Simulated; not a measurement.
**Al: band-structure calculation**

- system: Al (Fd-3m, 2 atoms in the cell)
- method: DFT, LDA, PAW with the program's default frozen-core files, scalar-relativistic, no spin polarisation

It belongs to a series of runs on one base structure; here: functional lda, PAW files. Figures and captions count atoms from 1; the log counts them from 0 in places.

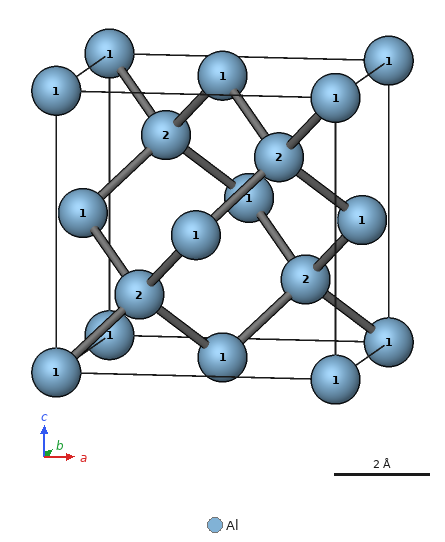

The structure as given in the input (ball-and-stick view of the cell 4 times as large as that of the calculation, set on its symmetry axes, seen slightly off an axis; atoms are numbered from 1 in the order of the input).

Results in brief:

```json
{"quantity": "outcome", "value": "converged"}
{"quantity": "space group (tolerance 0.01 Å)", "value": "Fd-3m (227)"}
{"quantity": "electrons treated", "value": "6"}
{"quantity": "free energy", "value": "−1024.1473 eV"}
{"quantity": "Fermi energy", "value": "2.589 eV"}
{"quantity": "pressure", "value": "−1.84 GPa"}
{"quantity": "field gradient V_zz (10²¹ V/m²)", "value": "zero at all sites"}
{"quantity": "electronic character", "value": "metal"}
{"quantity": "largest force (length of the vector)", "value": "under 0.001 eV/Å"}
{"quantity": "hardware", "value": "1 thread of an x86-64 CPU, shared host"}
{"quantity": "wall time", "value": "1.6 s"}
{"quantity": "peak memory", "value": "0.32 GiB"}
```

The input:
```yaml
crystal:
  lattice:
    - [0.0, 3.0233478945, 3.0233478945]
    - [3.0233478945, 0.0, 3.0233478945]
    - [3.0233478945, 3.0233478945, 0.0]
  atoms:
    - { symbol: Al, position: [0.0, 0.0, 0.0] }
    - { symbol: Al, position: [0.25, 0.25, 0.25] }
kpoints:
  mp_grid: { grid: [9, 9, 9] }
  band_path:
    path:
      - [0.0, 0.0, 0.0]
      - [0.5, 0.0, 0.5]
      - [0.625, 0.25, 0.625]
      - [0.375, 0.375, 0.75]
      - [0.0, 0.0, 0.0]
      - [0.5, 0.5, 0.5]
      - [0.5, 0.25, 0.75]
      - [0.5, 0.0, 0.5]
    npoints: 5
scf:
  occupations: { method: fermi_dirac, width: 0.08 }
hamiltonian:
  xc: lda
  pseudopotentials: { kind: paw }
output:
  forces: true
  stress: true
  eigenvalues: true
  efg: { contact_densities: true }
  write_density: true
  write_potential: true
  elf: true
  volumetric_format: npy
```

Launch command:
```bash
dft run input.yaml --threads 1 --pin off --max-ram 2048MiB --backend cpu --events-out ev --progress --plain --runs-dir out
```

What the program printed:
```
Engine: dft, x86_64-unknown-linux-gnu
Pseudopotentials: kind: paw
Pseudopotential: Al, paw, valence charge 3, recommended cutoff 420 eV (normal), Al.paw
Functional definition: SPW92
  exchange = slater_x
  correlation = pw_c
Crystal: 2 atoms, lattice volume = 55.271 Å³
Basis set: ecut = 420 eV, 1067 PW (Γ)
Bands: 7, of which v1, the nominal top of the filled ones, is band 3 counted from 1 (2 counted from 0)
Symmetry: 48 space group operations
Space group: Fd-3m (ITA 227), of the structure as read, at distance tolerance 3.8e-5 Å
k-points: 35 of 729
Non-local potential: Al, projectors of the file, l = 0: 2, l = 1: 2, l = 2: 1
PAW form: soft (Blöchl's): semilocal exchange-correlation on the pseudo side does not see the compensation charge
PAW frozen core: Al, regenerated for the run's functional, and the local potential with it (the file was generated under x = pbe(κ = 0.804, μ = 0.2195149727645171), c = pbe(β = 0.06672455060314922))
PAW one-centre angular grid: Al, 110 points (default); XC on 64 Gauss nodes
Initial density: superposition of atomic densities (neutral atoms: chi_scale 0, normalization atom), corrected by the library's trained network
Initial wavefunctions: pseudopotential atomic-orbital guess
Functional: x = slater, c = lda
SCF iter   1: F=—  HF=-1024.147740 eV  |F-HF|=—  |Δ(HF+E_count)|=         —  Δρ=2.31e-3  dr2=2.86e-3  ethr=1.77e-3  ⟨swp⟩=5.5  Hψ=2253  notcnv=0
preconditioner: auto → none  [metal: Δε(μ)=0.071 eV  Ē_g=6.868 eV  σ=0.080 eV  W_gap=0.22  n_scr=8 (ndim 8)  ℏωp=12.2 eV  f_vac=0.000  D(μ)=1.58/eV (n_scr^D=14)  sad-step TF]
SCF iter   2: F=—  HF=-1024.147397 eV  |F-HF|=—  |Δ(HF+E_count)|=   3.42e-4  Δρ=1.41e-3  dr2=1.10e-3  ethr=4.77e-5  ⟨swp⟩=1.0  Hψ=525  notcnv=0
SCF iter   3: F=—  HF=-1024.147312 eV  |F-HF|=—  |Δ(HF+E_count)|=   8.55e-5  Δρ=7.23e-5  dr2=2.86e-6  ethr=1.83e-5  ⟨swp⟩=2.1  Hψ=344  notcnv=0
SCF iter   4: F=—  HF=-1024.147312 eV  |F-HF|=—  |Δ(HF+E_count)|=   1.38e-7  Δρ=1.15e-5  dr2=1.17e-7  ethr=4.77e-8  ⟨swp⟩=2.2  Hψ=354  notcnv=0
iter 5 did not close the SCF: its close was put off for the readings that it lacked (scf_convergence_deferred on its scf_iter line)
SCF iter   5: F=-1024.147312 eV  HF=-1024.147312 eV  |F-HF|=4.27e-10  |Δ(HF+E_count)|=   3.65e-8  Δρ=1.73e-6  dr2=1.82e-9  ethr=1.95e-9  ⟨swp⟩=2.0  Hψ=349  notcnv=0
SCF iter   6: F=-1024.147312 eV  HF=-1024.147312 eV  |F-HF|=9.09e-13  |Δ(HF+E_count)|=  2.75e-10  Δρ=6.77e-8  dr2=2.62e-12  ethr=3.04e-11  ⟨swp⟩=4.6  Hψ=1038  notcnv=0
SCF 1 converged in 6 iterations: F = -1024.147312 eV  dr2 = 2.62e-12
  greatest PAW one-centre occupation: 0.504 electrons in one spin orbital (limit 2), on the Al atom at site 1 (counted from 0), in its partial waves of l = 0
NSCF: frozen V_eff on 36 k-points
SCF converged after 6 iterations
Free energy (F): -1024.147312 eV
Harris-Foulkes:  -1024.147312 eV  (|F-HF|=9.09e-13)
Internal energy: -1024.113955 eV  (E = F + TS)
E sigma→0 (E₀):  -1024.130633 eV
Entropy (-TS):   -0.033357 eV (-16.678 meV/atom)
Fermi energy:    2.589132 eV
--- Per-component energies (eV) ---
  E_band       = -3.373794
  E_kinetic    = 39.764024
  E_local      = -16.153551  (includes V_loc(G=0)·N_el)
  E_nonlocal   = 23.495540
  E_hartree    = 5.599083
  E_xc         = -74.889092
  E_vxc        = -53.597562  (∫ρ·V_xc dr)
  E_paw        = -886.587943  (= ΣΔE_a)
  E_vpaw       = -8.080397  (= ΣTr[D̂ρ^β])
  E_aug_tail   = -0.000008  (compensation charges beyond the density's cutoff)
  E_ewald      = -115.453442
  E_core_change = 0.111433  (= ΣΔE_core)
  E_smearing   = -0.033357  (= −TS)
  E_closure    = -0.000000  (closes the sum)
  Σ components = -1024.147312   (vs F -1024.147312, Δ=0.00e0)
--- Forces (eV/Å), atoms counted from 1 ---
  atom   1  Al    -0.00000000     0.00000000    -0.00000000
  atom   2  Al     0.00000000    -0.00000000     0.00000000
  max |Σ_I F_I| component: 1.85e-17 eV/Å
--- Stress (GPa, compression-positive) ---
       -1.841546      -0.000000       0.000000
       -0.000000      -1.841546      -0.000000
       -0.000000       0.000000      -1.841546
  P = ⅓ Tr σ = -1.8415 GPa (-18.415 kbar)
--- PAW observables at the nuclei: V_zz in 10²¹ V/m², potentials from the cell's mean, atoms counted from 1 ---
  atom   1  Al V_zz =    -0.000000   η = 0.0000   by run symmetry: forbidden
            electrostatic potential = -1224.469143 V   contact ρ = 9990.927012 e/Å³
  atom   2  Al V_zz =    -0.000000   η = 0.0000   by run symmetry: forbidden
            electrostatic potential = -1224.469143 V   contact ρ = 9990.927012 e/Å³
--- Band table (eV; the first three rows and the last of 35) ---
  k-point 0: bands = ["-5.2716", "4.6692", "4.6692", "4.6692", "6.5078", "6.5078", "6.5078"]
  k-point 1: bands = ["-5.1364", "3.5143", "4.4549", "4.4549", "6.5331", "6.8176", "6.8176"]
  k-point 2: bands = ["-4.7380", "1.7601", "4.0939", "4.0939", "6.1895", "7.2241", "7.2241"]
  k-point 34: bands = ["-2.1241", "-1.1554", "1.0395", "1.6011", "7.3791", "7.4029", "8.1740"]
```

File rho_z.tsv:
```
# z_ang	rho[e/angstrom^3]
# format = dft-planar-average/11
# lattice	0.000000000	3.023347895	3.023347895
# lattice	3.023347895	0.000000000	3.023347895
# lattice	3.023347895	3.023347895	0.000000000
# sites	2
# site	13	0.000000000	0.000000000	0.000000000
# site	13	1.511673947	1.511673947	1.511673947
0.000000	1.369240e-1
0.142522	1.461036e-1
0.285044	1.530759e-1
0.427566	1.571040e-1
0.570088	1.579175e-1
0.712610	1.554836e-1
0.855132	1.499241e-1
0.997654	1.417247e-1
1.140176	1.318515e-1
1.282698	1.214839e-1
1.425220	1.117198e-1
1.567742	1.033756e-1
1.710264	9.664097e-2
1.852786	9.104121e-2
1.995308	8.596420e-2
2.137830	8.116400e-2
2.280352	7.686087e-2
2.422874	7.350269e-2
2.565396	7.148645e-2
2.707918	7.106837e-2
2.850440	7.230718e-2
2.992962	7.503582e-2
3.135484	7.892356e-2
3.278006	8.352505e-2
3.420528	8.846454e-2
3.563050	9.374194e-2
3.705572	9.982560e-2
3.848094	1.073399e-1
3.990616	1.164652e-1
4.133138	1.266571e-1
```

File v_z.tsv:
```
# z_ang	v_es[eV]	v_tot[eV]
# format = dft-planar-average/11
# xc	lda
# density_cutoff_ev	1680
# datasets	Al=:simpson_from_first_knot:soft:shift=-2310594
# lattice	0.000000000	3.023347895	3.023347895
# lattice	3.023347895	0.000000000	3.023347895
# lattice	3.023347895	3.023347895	0.000000000
# sites	2
# site	13	0.000000000	0.000000000	0.000000000
# site	13	1.511673947	1.511673947	1.511673947
0.000000	-3.830965e-1	-9.680973e0
0.142522	-1.080674e0	-1.054013e1
0.285044	-1.734674e0	-1.129346e1
0.427566	-2.171600e0	-1.178156e1
0.570088	-2.265833e0	-1.188588e1
0.712610	-1.990078e0	-1.157978e1
0.855132	-1.424151e0	-1.094013e1
0.997654	-7.269841e-1	-1.011425e1
1.140176	-6.322039e-2	-9.253611e0
1.282698	4.880088e-1	-8.432534e0
1.425220	9.668145e-1	-7.616937e0
1.567742	1.471283e0	-6.733075e0
1.710264	2.089651e0	-5.737361e0
1.852786	2.860275e0	-4.637586e0
1.995308	3.723951e0	-3.513000e0
2.137830	4.540137e0	-2.494417e0
2.280352	5.177263e0	-1.700652e0
2.422874	5.593012e0	-1.172861e0
2.565396	5.813530e0	-8.878477e-1
2.707918	5.857462e0	-8.306792e-1
2.850440	5.725770e0	-1.001695e0
2.992962	5.411784e0	-1.404364e0
3.135484	4.886174e0	-2.064624e0
3.278006	4.147685e0	-2.981820e0
3.420528	3.288202e0	-4.070828e0
3.563050	2.457046e0	-5.197257e0
3.705572	1.762024e0	-6.250206e0
3.848094	1.209692e0	-7.187256e0
3.990616	7.306152e-1	-8.028920e0
4.133138	2.264058e-1	-8.838112e0
```

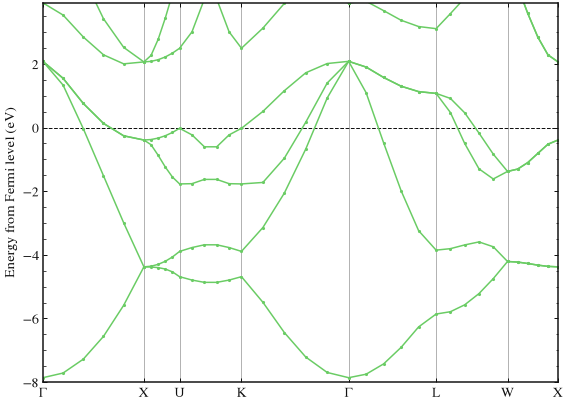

Band structure along Γ–X–U–K–Γ–L–W–X, with energies from the Fermi level. Bands cross the Fermi level: a metal at this level of theory.

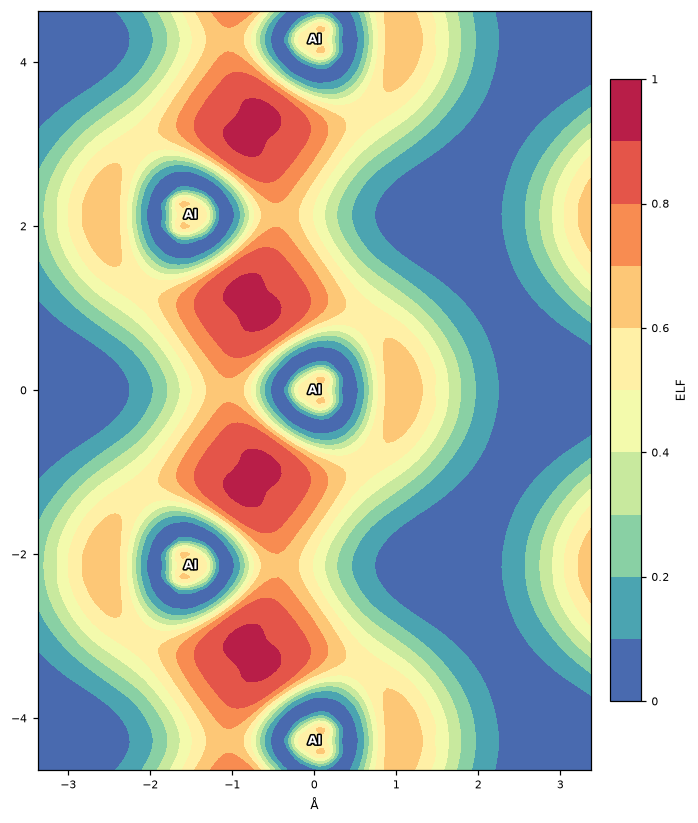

ELF on the (110) plane of the conventional cell. The section cuts through Al sites. The fields are those of the smooth PAW valence density.

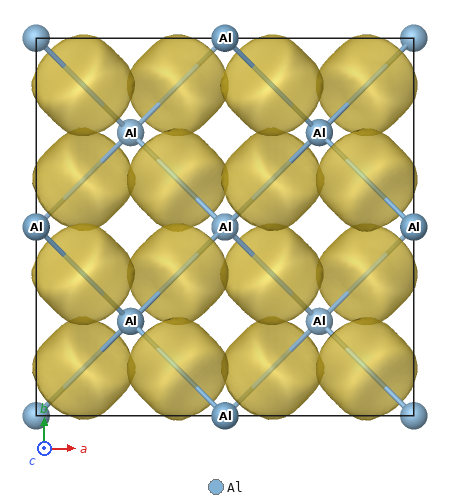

Isosurface of the ELF at 0.75 (yellow), seen along the c axis. Only the valence region is drawn (cores and ρ < 0.01 e/Å³ removed). Sticks mark near contacts. The outline is the cell set on symmetry axes. Values along some short contacts: Al–Al (2.62 Å): the ELF peaks at about 0.90 between the atoms, which marks localised, shared-pair bonding.
